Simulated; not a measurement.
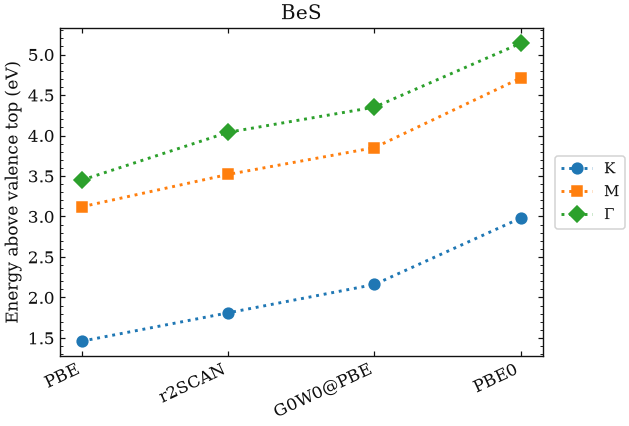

Lowest conduction level at each named k point, counted from the valence-band top at Γ, by several methods on one cell of NiAs-type BeS, space group P6_3/mmc, 4 atoms in the cell, relaxed with r2SCAN; a = 3.300 Å, c = 5.255 Å (hexagonal axes). All runs are without spin-orbit coupling and carry no moments.

```csv
method,program,K (eV),M (eV),Γ (eV)
PBE,unnamed code,1.46,3.12,3.45
r2SCAN,unnamed code,1.81,3.52,4.04
G0W0@PBE,unnamed code,2.16,3.85,4.35
PBE0,unnamed code,2.98,4.71,5.14
```

Estimate the G0W0@r2SCAN values. It was run as: r2SCAN, built-in PAW set, 6×6×4 k mesh, 500 eV cutoff, fixed occupations, G0W0 with empty bands 186, screening cutoff 140 eV and frequency treatment contour deformation.

It starts from r2SCAN, whose row gives 1.81 eV at K. G0W0@r2SCAN gives 2.38 eV at K, 4.11 eV at M and 4.62 eV at Γ, which is +0.57 eV from r2SCAN at K.

Does G0W0@r2SCAN shift these levels rigidly from r2SCAN?

The shifts are +0.57 eV at K, +0.59 eV at M and +0.58 eV at Γ, and at points that aren't plotted +0.57 eV (A), +0.58 eV (L) and +0.59 eV (H): over the named points that both runs hold, a spread of 0.02 eV on a mean of 0.58 eV, so one shift describes them well.

How do the methods rank at K?

From low to high: PBE 1.46, r2SCAN 1.81, G0W0@PBE 2.16, G0W0@r2SCAN 2.38, PBE0 2.98 eV.

Settings. PBE: built-in PAW set, 12×12×6 k mesh, 420 eV cutoff, Fermi-Dirac smearing of 0.02 eV. r2SCAN: built-in PAW set, 12×12×6 k mesh, 500 eV cutoff, fixed occupations. G0W0@PBE: PBE, built-in PAW set, 6×6×4 k mesh, 420 eV cutoff, fixed occupations, G0W0 with empty bands 147, screening cutoff 120 eV and frequency treatment contour deformation. PBE0: built-in PAW set, 6×6×4 k mesh, 420 eV cutoff, fixed occupations.

These are five of the 11 methods that were run on this cell. The usual form of BeS is zincblende. r2SCAN, G0W0@r2SCAN and PBE0: the PAW data sets were made with another functional. LDA, GGA and most meta-GGA functionals understate gaps. G0W0@PBE and G0W0@r2SCAN: the k mesh is thin for GW. PBE0: the k mesh is thin for exact exchange. The GW runs differ in bands or cutoffs. The GW values are at finite bands, cutoffs and mesh, short of the basis limit.

Cost: 5 timed runs behind this (inputs of 4 atoms) took 2.3 to 92 s of wall time each (median 35 s), on 2 threads of Arm Neoverse V1 or Arm Neoverse V2. Of these: PBE band structure, 2.3 s; r2SCAN single point, 4.6 s; PBE0 single point, 35 s. Launch command of the longest: `dft run input.yaml --threads 2 --pin off --max-ram 3686MiB --backend cpu --events-out ev --progress --plain --runs-dir out`. Each time covers all that its run computed. The hosts were shared, and the program was a development build.
